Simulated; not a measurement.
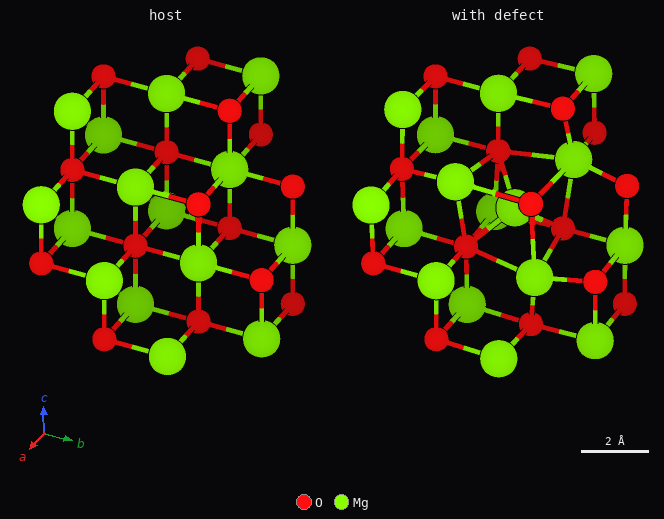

Left: perfect MgO. Right: the same region with one point defect, after relaxing the atoms in a supercell of 64 sites. Style: ball-and-stick. Shown: the atoms within 4.6 Å of one point, in a slice 4.2 Å thick across the line of sight, from a free direction.

Method: DFT, PBEsol, PAW, plane waves. Set-up: plane-wave cutoff 420 eV; k-point mesh 1 × 1 × 1; mesh shifted by (0.25, 0.25, 0.25); no spin polarisation. Fermi-Dirac smearing of 0.01 eV. The axes drawn are those of the host's conventional cell.

Q: What kind of defect was made?

A: An extra magnesium atom is put between the host's atoms (an interstitial).

The charge state of the cell is 0.

Q: What does the relaxation do around it?

A: The Mg atom starts at a place that has, in the undisturbed host, about 4 O at 1.82 to 1.83 Å, 4 Mg at 1.82 to 1.83 Å around it and ends with 4 O at 1.87 to 1.88 Å. Of the host's atoms, a magnesium atom moves furthest from its site, by 0.48 Å.

Limits of the set-up: the periodic images lie only 8.4 Å apart, so the values are limited by the cell's size.

Cost: the PBEsol relaxation behind this (65 atoms in its input) needed 5.2 s (wall time) on one NVIDIA GB300 GPU, with 8 threads of Arm Neoverse V2. The machine was shared, so the time is rough. The program was a development build.
